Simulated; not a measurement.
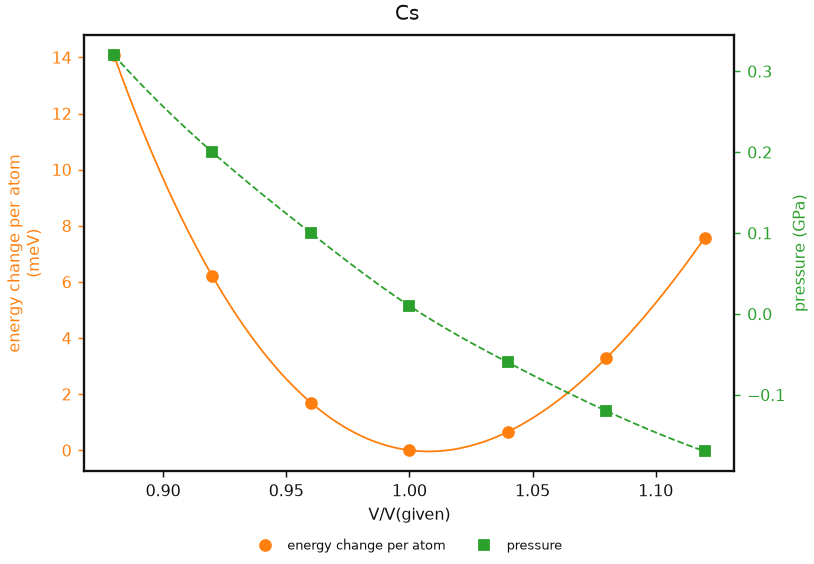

Method: plane-wave DFT, scalar-relativistic PAW made under PBE with cores redone for the functional, no dispersion; the given relaxed cell is scaled uniformly, energy at zero smearing counts from the unscaled cell, pressure at the given Fermi-Dirac smearing is positive in compression. Level: PBE, no spin polarisation.

wave cutoff 420 eV; smearing width 0.1 eV; k mesh 8×8×2.

Cell as given: a = 5.479 Å, b = 5.479 Å, c = 17.970 Å, α = 90.00°, β = 90.00°, γ = 120.00°; 4 atoms.

Caption: Energy change per atom and pressure against V/V(given) for Cs, space group P6_3/mmc (No. 194).

V(given) is 116.81 Å³/atom.

A third-order Birch–Murnaghan fit gives V0 = 117.72 Å³/atom, B0 = 1.96 GPa and B′ = 3.4. The energy change per atom is 14.08 meV at V/V(given) 0.88 and 7.58 meV at 1.12; the lowest computed point is at V/V(given) 1.00 (0.00 meV), and no other minimum shows. The pressure falls from 0.32 GPa at V/V(given) 0.88 to −0.17 GPa at 1.12, and changes sign near 1.01.

Run times: 7 timed runs behind this (PBE equation of state; inputs of 4 atoms) took 25 to 41 s of wall time each (median 31 s), on one thread of Intel Xeon Platinum 8259CL (Skylake/Cascade Lake). The hosts were shared, and the program was a development build.
